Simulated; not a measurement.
## Nudged elastic band of SiB₉H₄N₉ (part 1 of 3)

- system: SiB₉H₄N₉ (slab, 23 atoms in the cell)
- method: DFT LDA, scalar-relativistic, plane waves, PAW, PAW set soft_1, no spin polarisation

It belongs to a series of runs on one base structure; here: band between the two ends. Figures and captions count atoms from 1; the log counts them from 0 in places.

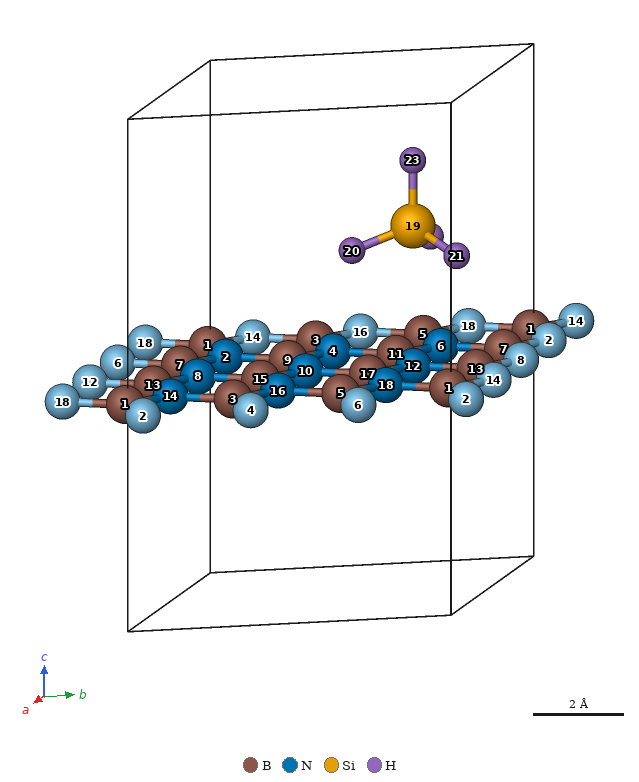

The starting structure (ball-and-stick view of the cell of the calculation, with the vacuum cut short, seen slightly off an axis; neighbours outside the cell are drawn fainter; atoms are numbered from 1 in the order of the input). Near neighbours in the crystal (not all of them lie inside the picture): B has 3 N at 1.45 Å; N has 3 B at 1.45 Å; Si has 4 H at 1.49 Å; H has 1 Si at 1.49 Å.

**The input**
```yaml
crystal:
  lattice:
    - [7.53, 0.0, 0.0]
    - [-3.765, 6.521171, 0.0]
    - [0.0, 0.0, 12.0]
  atoms:
    - { symbol: B, position: [-0.02640817, -0.01427227, 0.07507163] }
    - { symbol: "N", position: [0.19581313, 0.0968064, 0.07528297] }
    - { symbol: B, position: [-0.02639606, 0.31906364, 0.07505799] }
    - { symbol: "N", position: [0.19587781, 0.43019782, 0.0750785] }
    - { symbol: B, position: [-0.02646287, 0.65232797, 0.07502892] }
    - { symbol: "N", position: [0.19571628, 0.76345567, 0.07451379] }
    - { symbol: B, position: [0.30688708, -0.01434001, 0.07505963] }
    - { symbol: "N", position: [0.52914732, 0.09671637, 0.07510593] }
    - { symbol: B, position: [0.30696461, 0.31901999, 0.0750248] }
    - { symbol: "N", position: [0.52917265, 0.43003972, 0.07443054] }
    - { symbol: B, position: [0.30668039, 0.65228051, 0.07463343] }
    - { symbol: "N", position: [0.52914625, 0.76343526, 0.07426715] }
    - { symbol: B, position: [0.64041682, -0.01409473, 0.07462683] }
    - { symbol: "N", position: [0.86254382, 0.09688875, 0.07455551] }
    - { symbol: B, position: [0.64029199, 0.31899077, 0.07503887] }
    - { symbol: "N", position: [0.86248389, 0.4301341, 0.07517043] }
    - { symbol: B, position: [0.64033416, 0.65217768, 0.07456631] }
    - { symbol: "N", position: [0.86241447, 0.76346823, 0.07506591] }
    - { symbol: Si, position: [0.52958951, 0.76216122, 0.34032976] }
    - { symbol: H, position: [0.52237281, 0.57163629, 0.29865049] }
    - { symbol: H, position: [0.72013138, 0.94603471, 0.29902779] }
    - { symbol: H, position: [0.34569461, 0.76934709, 0.29968473] }
    - { symbol: H, position: [0.53021972, 0.76166561, 0.4648508] }
basis:
  ecutwfc: 420.0
kpoints:
  mp_grid: { grid: [2, 2, 1] }
hamiltonian:
  xc: lda
  pseudopotentials: { kind: paw, paw: { folder: soft_1 } }
scf:
  occupations: { method: gaussian, width: 0.05 }
  lower_state_search: "off"
neb:
  images: 5
  f_tol: 0.03
  initial_path: idpp
  max_iterations: 63
  final_atoms:
    - { symbol: B, position: [-0.02004554, -0.00389227, 0.07728701] }
    - { symbol: "N", position: [0.19727978, 0.1027291, 0.08119477] }
    - { symbol: B, position: [-0.02084704, 0.33148644, 0.07763372] }
    - { symbol: "N", position: [0.19827525, 0.44180498, 0.08702467] }
    - { symbol: B, position: [-0.02311461, 0.66196395, 0.07071647] }
    - { symbol: "N", position: [0.19930497, 0.77311894, 0.07243861] }
    - { symbol: B, position: [0.30796794, -0.00389574, 0.07727292] }
    - { symbol: "N", position: [0.53298438, 0.1075974, 0.08002145] }
    - { symbol: B, position: [0.30833682, 0.32487545, 0.12200309] }
    - { symbol: "N", position: [0.53536731, 0.44180754, 0.08707095] }
    - { symbol: B, position: [0.30126341, 0.6565437, 0.0848154] }
    - { symbol: "N", position: [0.53359989, 0.77537483, 0.10944332] }
    - { symbol: B, position: [0.6482483, 0.00466873, 0.08479446] }
    - { symbol: "N", position: [0.86643995, 0.10760109, 0.08002904] }
    - { symbol: B, position: [0.64414305, 0.33147706, 0.07764401] }
    - { symbol: "N", position: [0.8662228, 0.44063418, 0.07172899] }
    - { symbol: B, position: [0.64710815, 0.65655164, 0.08484117] }
    - { symbol: "N", position: [0.86563904, 0.77312493, 0.07247367] }
    - { symbol: Si, position: [0.53610327, 0.78053757, 0.26402873] }
    - { symbol: H, position: [0.30372813, 0.31578566, 0.2259299] }
    - { symbol: H, position: [0.75744592, 0.8955898, 0.29482859] }
    - { symbol: H, position: [0.42991009, 0.89572525, 0.29473759] }
    - { symbol: H, position: [0.42652218, 0.56149834, 0.30001476] }
  order_check: true
```

Run on 1 thread of AMD EPYC (Zen 3), 64 GiB of memory available, shared host.

Launch command:
```bash
dft run input.yaml --threads 1 --pin off --max-ram 3072MiB --backend cpu --events-out ev --progress --plain --runs-dir out
```

**The program's output**
```
Warning: neb: disabling space-group detection — the band's intermediate images generally break the endpoint symmetry, so no spatial operation reduces the k-mesh or symmetrises the density, except that a semilocal band can use its path's symmetry ahead of convergence; time reversal is kept, so that k and −k are solved as one point where they differ and the mesh holds both, and exact exchange and, on two spinor components, a DFT+U term hold to it where the run has them: on two components no moment then forms, and a state that bears one, which a typed moment (crystal.atoms[].spin; refused beside efield: under a hybrid functional) reaches, can lie lower, under hf by electronvolts; crystal.symmetry.detect: false (a key that needs symmetry detection or time reversal refuses this as the deck is read) with time_reversal: false beside it drops time reversal too
Warning: [file] the record states the generating functional pbe (its physics header spells it `PBE`), which answers neither for hamiltonian.xc's functional nor for the lda family's — results may be inconsistent (PPs are generated against a specific XC)
Warning: [file] the record states the generating functional pbe (its physics header spells it `PBE`), which answers neither for hamiltonian.xc's functional nor for the lda family's — results may be inconsistent (PPs are generated against a specific XC)
Warning: [file] the record states the generating functional pbe (its physics header spells it `PBE`), which answers neither for hamiltonian.xc's functional nor for the lda family's — results may be inconsistent (PPs are generated against a specific XC)
Warning: [file] the record states the generating functional pbe (its physics header spells it `PBE`), which answers neither for hamiltonian.xc's functional nor for the lda family's — results may be inconsistent (PPs are generated against a specific XC)
Engine: dft, x86_64-unknown-linux-gnu
Pseudopotentials: kind: paw
Pseudopotential: B, paw, valence charge 3, recommended cutoff 420 eV (normal), [file]
Pseudopotential: N, paw, valence charge 5, recommended cutoff 420 eV (normal), [file]
Pseudopotential: Si, paw, valence charge 4, recommended cutoff 420 eV (normal), [file]
Pseudopotential: H, paw, valence charge 1, recommended cutoff 420 eV (normal), [file]
Functional definition: SPW92
  exchange = slater_x
  correlation = pw_c
NEB image 0
Crystal: 23 atoms, lattice volume = 589.253 Å³
Basis set: ecut = 420 eV, 11561 PW (Γ)
Bands: 63, of which v1, the nominal top of the filled ones, is band 40 counted from 1 (39 counted from 0)
Symmetry: 1 space group operations
k-points: 4
Non-local potential: B, projectors of the file, l = 0: 2, l = 1: 2, l = 2: 1
Non-local potential: N, projectors of the file, l = 0: 2, l = 1: 2, l = 2: 1
Non-local potential: Si, projectors of the file, l = 0: 2, l = 1: 2, l = 2: 1
Non-local potential: H, projectors of the file, l = 0: 2, l = 1: 1
PAW form: soft (Blöchl's): semilocal exchange-correlation on the pseudo side does not see the compensation charge
PAW frozen core: B, regenerated for the run's functional, and the local potential with it (the file was generated under x = pbe(κ = 0.804, μ = 0.2195149727645171), c = pbe(β = 0.06672455060314922))
PAW frozen core: N, regenerated for the run's functional, and the local potential with it (the file was generated under x = pbe(κ = 0.804, μ = 0.2195149727645171), c = pbe(β = 0.06672455060314922))
PAW frozen core: Si, regenerated for the run's functional, and the local potential with it (the file was generated under x = pbe(κ = 0.804, μ = 0.2195149727645171), c = pbe(β = 0.06672455060314922))
PAW one-centre angular grid: B, 110 points (default); XC on 64 Gauss nodes
PAW one-centre angular grid: N, 110 points (default); XC on 64 Gauss nodes
PAW one-centre angular grid: Si, 110 points (default); XC on 64 Gauss nodes
PAW one-centre angular grid: H, 110 points (default); XC on 64 Gauss nodes
Initial wavefunctions: pseudopotential atomic-orbital guess
Functional: x = slater, c = lda
SCF iter   1: F=—  HF=-5425.413487 eV  |F-HF|=—  |Δ(HF+E_count)|=         —  Δρ=9.03e-2  dr2=4.85e1  ethr=3.10e-3  ⟨swp⟩=7.8  Hψ=1271  notcnv=0  defer=32
preconditioner: auto → Resta (q_TF=auto, 1.956 Å⁻¹)  ε∞=1.7  [insulator: Δε(μ)=5.965 eV  Ē_g=16.291 eV  σ=0.050 eV  W_gap=1.00  n_scr=72 (ndim 8)  ℏωp=13.7 eV  f_vac=0.527  D(μ)=0.00/eV (n_scr^D=0)  ε∞_Penn≈1.7  vacuum switching on, ρ_ref=1.9e-2 e/Å³]
SCF iter   2: F=—  HF=-5409.318550 eV  |F-HF|=—  |Δ(HF+E_count)|=    1.61e1  Δρ=3.79e-2  dr2=5.27e0  ethr=3.10e-3  ⟨swp⟩=3.0  Hψ=618  notcnv=0  defer=71
SCF iter   3: F=—  HF=-5407.588391 eV  |F-HF|=—  |Δ(HF+E_count)|=    1.73e0  Δρ=1.34e-2  dr2=8.79e-1  ethr=3.10e-3  ⟨swp⟩=2.0  Hψ=472  notcnv=0  defer=71
SCF iter   4: F=—  HF=-5407.264335 eV  |F-HF|=—  |Δ(HF+E_count)|=   3.24e-1  Δρ=1.73e-3  dr2=7.83e-3  ethr=1.10e-3  ⟨swp⟩=4.5  Hψ=415  notcnv=0  defer=71
SCF iter   5: F=—  HF=-5407.264715 eV  |F-HF|=—  |Δ(HF+E_count)|=   3.80e-4  Δρ=2.23e-4  dr2=3.28e-4  ethr=9.79e-6  ⟨swp⟩=5.2  Hψ=412  notcnv=0  defer=68
SCF iter   6: F=—  HF=-5407.264676 eV  |F-HF|=—  |Δ(HF+E_count)|=   3.88e-5  Δρ=8.90e-5  dr2=5.29e-5  ethr=4.10e-7  ⟨swp⟩=2.0  Hψ=344  notcnv=0  defer=68
SCF iter   7: F=—  HF=-5407.264707 eV  |F-HF|=—  |Δ(HF+E_count)|=   3.13e-5  Δρ=2.74e-5  dr2=4.11e-6  ethr=6.61e-8  ⟨swp⟩=2.0  Hψ=410  notcnv=0  defer=68
SCF iter   8: F=—  HF=-5407.264707 eV  |F-HF|=—  |Δ(HF+E_count)|=   9.94e-8  Δρ=6.91e-6  dr2=2.40e-7  ethr=5.13e-9  ⟨swp⟩=2.0  Hψ=344  notcnv=0  defer=68
SCF iter   9: F=-5407.264707 eV  HF=-5407.264707 eV  |F-HF|=1.06e-9  |Δ(HF+E_count)|=  1.70e-10  Δρ=1.39e-6  dr2=7.07e-9  ethr=1.25e-10  ⟨swp⟩=4.0  Hψ=714  notcnv=0
SCF 1 converged in 9 iterations: F = -5407.264707 eV  dr2 = 7.07e-9
  greatest PAW one-centre occupation: 0.792 electrons in one spin orbital (limit 2), on the N atom at site 11 (counted from 0), in its partial waves of l = 0
NSCF: frozen V_eff on 4 k-points
NEB image 6
Initial density: superposition of atomic densities (neutral atoms: chi_scale 0, normalization atom)
SCF iter   1: F=—  HF=-5423.825186 eV  |F-HF|=—  |Δ(HF+E_count)|=         —  Δρ=9.01e-2  dr2=5.02e1  ethr=3.10e-3  ⟨swp⟩=9.0  Hψ=1493  notcnv=0  defer=21
preconditioner: auto → Resta (q_TF=auto, 1.956 Å⁻¹)  ε∞=1.7  [insulator: Δε(μ)=5.091 eV  Ē_g=16.344 eV  σ=0.050 eV  W_gap=1.00  n_scr=72 (ndim 8)  ℏωp=13.7 eV  f_vac=0.556  D(μ)=0.00/eV (n_scr^D=0)  ε∞_Penn≈1.7  vacuum switching on, ρ_ref=1.9e-2 e/Å³]
SCF iter   2: F=—  HF=-5407.360930 eV  |F-HF|=—  |Δ(HF+E_count)|=    1.65e1  Δρ=3.85e-2  dr2=5.59e0  ethr=3.10e-3  ⟨swp⟩=4.0  Hψ=634  notcnv=0  defer=69
SCF iter   3: F=—  HF=-5405.620321 eV  |F-HF|=—  |Δ(HF+E_count)|=    1.74e0  Δρ=1.39e-2  dr2=9.73e-1  ethr=3.10e-3  ⟨swp⟩=2.5  Hψ=474  notcnv=0  defer=69
SCF iter   4: F=—  HF=-5405.298641 eV  |F-HF|=—  |Δ(HF+E_count)|=   3.22e-1  Δρ=3.77e-3  dr2=8.89e-2  ethr=1.22e-3  ⟨swp⟩=3.8  Hψ=358  notcnv=0  defer=69
SCF iter   5: F=—  HF=-5405.279100 eV  |F-HF|=—  |Δ(HF+E_count)|=   1.95e-2  Δρ=1.29e-3  dr2=5.21e-3  ethr=1.11e-4  ⟨swp⟩=5.0  Hψ=430  notcnv=0  defer=64
SCF iter   6: F=—  HF=-5405.279233 eV  |F-HF|=—  |Δ(HF+E_count)|=   1.33e-4  Δρ=2.85e-4  dr2=4.83e-4  ethr=6.51e-6  ⟨swp⟩=2.2  Hψ=304  notcnv=0  defer=64
SCF iter   7: F=—  HF=-5405.279230 eV  |F-HF|=—  |Δ(HF+E_count)|=   3.55e-6  Δρ=9.36e-5  dr2=5.26e-5  ethr=6.03e-7  ⟨swp⟩=2.0  Hψ=335  notcnv=0  defer=64
SCF iter   8: F=—  HF=-5405.279286 eV  |F-HF|=—  |Δ(HF+E_count)|=   5.64e-5  Δρ=2.79e-5  dr2=3.92e-6  ethr=6.57e-8  ⟨swp⟩=2.0  Hψ=387  notcnv=0  defer=64
SCF iter   9: F=—  HF=-5405.279286 eV  |F-HF|=—  |Δ(HF+E_count)|=   2.25e-7  Δρ=8.78e-6  dr2=2.67e-7  ethr=4.90e-9  ⟨swp⟩=2.0  Hψ=347  notcnv=0  defer=64
[...]
  greatest PAW one-centre occupation: 0.793 electrons in one spin orbital (limit 2), on the N atom at site 3 (counted from 0), in its partial waves of l = 0
NSCF: frozen V_eff on 4 k-points
NEB end point (image 0): max|allowed force component| = 1.422e-2 eV/Å (the criterion of neb.relax_end_points is 1.000e-2)
NEB end point (image 6): max|allowed force component| = 2.360e-2 eV/Å (the criterion of neb.relax_end_points is 1.000e-2)
NEB image 1
preconditioner: auto → Resta (q_TF=auto, 1.956 Å⁻¹)  ε∞=1.7  [insulator: Δε(μ)=4.635 eV  Ē_g=16.225 eV  σ=0.050 eV  W_gap=1.00  n_scr=72 (ndim 8)  ℏωp=13.7 eV  f_vac=0.529  D(μ)=0.00/eV (n_scr^D=0)  ε∞_Penn≈1.7  vacuum switching on, ρ_ref=1.9e-2 e/Å³]
  greatest PAW one-centre occupation: 0.792 electrons in one spin orbital (limit 2), on the N atom at site 17 (counted from 0), in its partial waves of l = 0
NEB image 2
preconditioner: auto → Resta (q_TF=auto, 1.956 Å⁻¹)  ε∞=1.7  [insulator: Δε(μ)=3.327 eV  Ē_g=15.659 eV  σ=0.050 eV  W_gap=1.00  n_scr=72 (ndim 8)  ℏωp=13.4 eV  f_vac=0.532  D(μ)=0.00/eV (n_scr^D=0)  ε∞_Penn≈1.7  vacuum switching on, ρ_ref=1.8e-2 e/Å³]
  greatest PAW one-centre occupation: 0.792 electrons in one spin orbital (limit 2), on the N atom at site 9 (counted from 0), in its partial waves of l = 0
NEB image 3
preconditioner: auto → Resta (q_TF=auto, 1.956 Å⁻¹)  ε∞=1.8  [insulator: Δε(μ)=2.405 eV  Ē_g=14.768 eV  σ=0.050 eV  W_gap=1.00  n_scr=72 (ndim 8)  ℏωp=12.8 eV  f_vac=0.536  D(μ)=0.00/eV (n_scr^D=0)  ε∞_Penn≈1.8  vacuum switching on, ρ_ref=1.6e-2 e/Å³]
  greatest PAW one-centre occupation: 0.793 electrons in one spin orbital (limit 2), on the N atom at site 9 (counted from 0), in its partial waves of l = 0
NEB image 4
preconditioner: auto → Resta (q_TF=auto, 1.956 Å⁻¹)  ε∞=1.7  [insulator: Δε(μ)=2.677 eV  Ē_g=15.647 eV  σ=0.050 eV  W_gap=1.00  n_scr=72 (ndim 8)  ℏωp=13.4 eV  f_vac=0.541  D(μ)=0.00/eV (n_scr^D=0)  ε∞_Penn≈1.7  vacuum switching on, ρ_ref=1.8e-2 e/Å³]
NEB image 5
preconditioner: auto → Resta (q_TF=auto, 1.956 Å⁻¹)  ε∞=1.7  [insulator: Δε(μ)=3.845 eV  Ē_g=16.236 eV  σ=0.050 eV  W_gap=1.00  n_scr=72 (ndim 8)  ℏωp=13.7 eV  f_vac=0.548  D(μ)=0.00/eV (n_scr^D=0)  ε∞_Penn≈1.7  vacuum switching on, ρ_ref=1.9e-2 e/Å³]
  greatest PAW one-centre occupation: 0.794 electrons in one spin orbital (limit 2), on the N atom at site 9 (counted from 0), in its partial waves of l = 0
NEB iter   1: max|band force component| = 3.028e0 eV/Å  barrier→ = 3.6192 eV  barrier← = 1.6338 eV  Δτ_max = 0.2000 Å  (68 SCF iters)
NEB image 1
Initial density: handed on by an earlier stage of this run
Initial wavefunctions: those handed on with the density
preconditioner: auto → Resta (q_TF=auto, 1.956 Å⁻¹)  ε∞=2.0  [insulator: Δε(μ)=4.462 eV  Ē_g=13.782 eV  σ=0.050 eV  W_gap=1.00  n_scr=72 (ndim 8)  ℏωp=13.7 eV  f_vac=0.590  D(μ)=0.00/eV (n_scr^D=0)  ε∞_Penn≈2.0  vacuum switching on, ρ_ref=1.4e-2 e/Å³]
NEB image 2
preconditioner: auto → Resta (q_TF=auto, 1.956 Å⁻¹)  ε∞=2.0  [insulator: Δε(μ)=4.266 eV  Ē_g=13.805 eV  σ=0.050 eV  W_gap=1.00  n_scr=72 (ndim 8)  ℏωp=13.7 eV  f_vac=0.594  D(μ)=0.00/eV (n_scr^D=0)  ε∞_Penn≈2.0  vacuum switching on, ρ_ref=1.4e-2 e/Å³]
NEB image 3
preconditioner: auto → Resta (q_TF=auto, 1.956 Å⁻¹)  ε∞=2.0  [insulator: Δε(μ)=3.155 eV  Ē_g=13.777 eV  σ=0.050 eV  W_gap=1.00  n_scr=72 (ndim 8)  ℏωp=13.7 eV  f_vac=0.595  D(μ)=0.00/eV (n_scr^D=0)  ε∞_Penn≈2.0  vacuum switching on, ρ_ref=1.4e-2 e/Å³]
NEB image 4
preconditioner: auto → Resta (q_TF=auto, 1.956 Å⁻¹)  ε∞=2.0  [insulator: Δε(μ)=1.919 eV  Ē_g=13.698 eV  σ=0.050 eV  W_gap=1.00  n_scr=72 (ndim 8)  ℏωp=13.7 eV  f_vac=0.598  D(μ)=0.00/eV (n_scr^D=0)  ε∞_Penn≈2.0  vacuum switching on, ρ_ref=1.4e-2 e/Å³]
NEB image 5
preconditioner: auto → Resta (q_TF=auto, 1.956 Å⁻¹)  ε∞=2.0  [insulator: Δε(μ)=2.572 eV  Ē_g=13.680 eV  σ=0.050 eV  W_gap=1.00  n_scr=72 (ndim 8)  ℏωp=13.7 eV  f_vac=0.603  D(μ)=0.00/eV (n_scr^D=0)  ε∞_Penn≈2.0  vacuum switching on, ρ_ref=1.4e-2 e/Å³]
NEB iter   2: max|band force component| = 2.280e0 eV/Å  barrier→ = 3.0018 eV  barrier← = 1.0164 eV  Δτ_max = 0.2000 Å  (41 SCF iters)
[... from here on the SCF iterations and repeated set-up lines of each step are left out, up to the last step ...]
NEB image 1
NEB image 2
NEB image 3
NEB image 4
NEB image 5
NEB iter   3: max|band force component| = 2.196e0 eV/Å  barrier→ = 2.6956 eV  barrier← = 0.7102 eV  Δτ_max = 0.1009 Å  (39 SCF iters)
NEB image 1
NEB image 2
NEB image 3
NEB image 4
NEB image 5
NEB iter   4: max|band force component| = 7.765e-1 eV/Å  barrier→ = 2.5834 eV  barrier← = 0.5980 eV  Δτ_max = 0.2000 Å  (37 SCF iters)
NEB image 1
NEB image 2
NEB image 3
NEB image 4
NEB image 5
NEB iter   5: max|band force component| = 8.393e-1 eV/Å  barrier→ = 2.4298 eV  barrier← = 0.4444 eV  Δτ_max = 0.0894 Å  (36 SCF iters)
NEB image 1
NEB image 2
NEB image 3
NEB image 4
NEB image 5
NEB iter   6: max|band force component| = 6.543e-1 eV/Å  barrier→ = 2.3696 eV  barrier← = 0.3842 eV  CI = image 4  Δτ_max = 0.1020 Å  (33 SCF iters)
NEB image 1
NEB image 2
NEB image 3
NEB image 4
NEB image 5
NEB iter   7: max|band force component| = 2.571e-1 eV/Å  barrier→ = 2.4901 eV  barrier← = 0.5047 eV  CI = image 4  Δτ_max = 0.1677 Å  (35 SCF iters)
NEB image 1
NEB image 2
NEB image 3
NEB image 4
NEB image 5
NEB iter   8: max|band force component| = 3.813e-1 eV/Å  barrier→ = 2.5020 eV  barrier← = 0.5166 eV  CI = image 4  Δτ_max = 0.0849 Å  (35 SCF iters)
NEB image 1
NEB image 2
NEB image 3
NEB image 4
NEB image 5
NEB iter   9: max|band force component| = 2.443e-1 eV/Å  barrier→ = 2.4816 eV  barrier← = 0.4962 eV  CI = image 4  Δτ_max = 0.1715 Å  (32 SCF iters)
NEB image 1
NEB image 2
NEB image 3
NEB image 4
NEB image 5
NEB iter  10: max|band force component| = 1.584e-1 eV/Å  barrier→ = 2.4458 eV  barrier← = 0.4604 eV  CI = image 4  Δτ_max = 0.2000 Å  (34 SCF iters)
NEB image 1
NEB image 2
NEB image 3
NEB image 4
NEB image 5
NEB iter  11: max|band force component| = 1.590e-1 eV/Å  barrier→ = 2.3920 eV  barrier← = 0.4066 eV  CI = image 4  Δτ_max = 0.1989 Å  (35 SCF iters)
NEB image 1
NEB image 2
NEB image 3
NEB image 4
NEB image 5
NEB iter  12: max|band force component| = 1.714e-1 eV/Å  barrier→ = 2.3325 eV  barrier← = 0.3471 eV  CI = image 4  Δτ_max = 0.1995 Å  (35 SCF iters)
NEB image 1
NEB image 2
NEB image 3
NEB image 4
NEB image 5
NEB iter  13: max|band force component| = 1.879e-1 eV/Å  barrier→ = 2.2758 eV  barrier← = 0.2904 eV  CI = image 4  Δτ_max = 0.1989 Å  (34 SCF iters)
NEB image 1
NEB image 2
NEB image 3
NEB image 4
NEB image 5
NEB iter  14: max|band force component| = 2.203e-1 eV/Å  barrier→ = 2.2328 eV  barrier← = 0.2474 eV  CI = image 4  Δτ_max = 0.1985 Å  (35 SCF iters)
NEB image 1
NEB image 2
NEB image 3
NEB image 4
NEB image 5
NEB iter  15: max|band force component| = 1.545e-1 eV/Å  barrier→ = 2.2171 eV  barrier← = 0.2317 eV  CI = image 4  Δτ_max = 0.1983 Å  (34 SCF iters)
NEB image 1
NEB image 2
NEB image 3
NEB image 4
NEB image 5
NEB iter  16: max|band force component| = 8.849e-2 eV/Å  barrier→ = 2.2152 eV  barrier← = 0.2298 eV  CI = image 4  Δτ_max = 0.1216 Å  (31 SCF iters)
NEB image 1
preconditioner: auto → Resta (q_TF=auto, 1.956 Å⁻¹)  ε∞=2.0  [insulator: Δε(μ)=4.481 eV  Ē_g=13.673 eV  σ=0.050 eV  W_gap=1.00  n_scr=72 (ndim 8)  ℏωp=13.7 eV  f_vac=0.582  D(μ)=0.00/eV (n_scr^D=0)  ε∞_Penn≈2.0  vacuum switching on, ρ_ref=1.4e-2 e/Å³]
NEB image 2
preconditioner: auto → Resta (q_TF=auto, 1.956 Å⁻¹)  ε∞=2.0  [insulator: Δε(μ)=4.446 eV  Ē_g=13.681 eV  σ=0.050 eV  W_gap=1.00  n_scr=72 (ndim 8)  ℏωp=13.7 eV  f_vac=0.583  D(μ)=0.00/eV (n_scr^D=0)  ε∞_Penn≈2.0  vacuum switching on, ρ_ref=1.4e-2 e/Å³]
NEB image 3
preconditioner: auto → Resta (q_TF=auto, 1.956 Å⁻¹)  ε∞=2.0  [insulator: Δε(μ)=4.204 eV  Ē_g=13.793 eV  σ=0.050 eV  W_gap=1.00  n_scr=72 (ndim 8)  ℏωp=13.7 eV  f_vac=0.594  D(μ)=0.00/eV (n_scr^D=0)  ε∞_Penn≈2.0  vacuum switching on, ρ_ref=1.4e-2 e/Å³]
NEB image 4
preconditioner: auto → Resta (q_TF=auto, 1.956 Å⁻¹)  ε∞=2.0  [insulator: Δε(μ)=3.323 eV  Ē_g=13.816 eV  σ=0.050 eV  W_gap=1.00  n_scr=72 (ndim 8)  ℏωp=13.7 eV  f_vac=0.606  D(μ)=0.00/eV (n_scr^D=0)  ε∞_Penn≈2.0  vacuum switching on, ρ_ref=1.4e-2 e/Å³]
NEB image 5
preconditioner: auto → Resta (q_TF=auto, 1.956 Å⁻¹)  ε∞=2.0  [insulator: Δε(μ)=3.306 eV  Ē_g=13.696 eV  σ=0.050 eV  W_gap=1.00  n_scr=72 (ndim 8)  ℏωp=13.7 eV  f_vac=0.606  D(μ)=0.00/eV (n_scr^D=0)  ε∞_Penn≈2.0  vacuum switching on, ρ_ref=1.4e-2 e/Å³]
NEB iter  17: max|band force component| = 4.250e-2 eV/Å  barrier→ = 2.2138 eV  barrier← = 0.2284 eV  CI = image 4  Δτ_max = 0.0678 Å  (30 SCF iters)
```

Time and hardware: the LDA path search behind this (23 atoms in its input) took 11 min (wall time) on one thread of AMD EPYC 7R43 (Zen 3). The machine was shared, so the time is rough. The program was a development build.
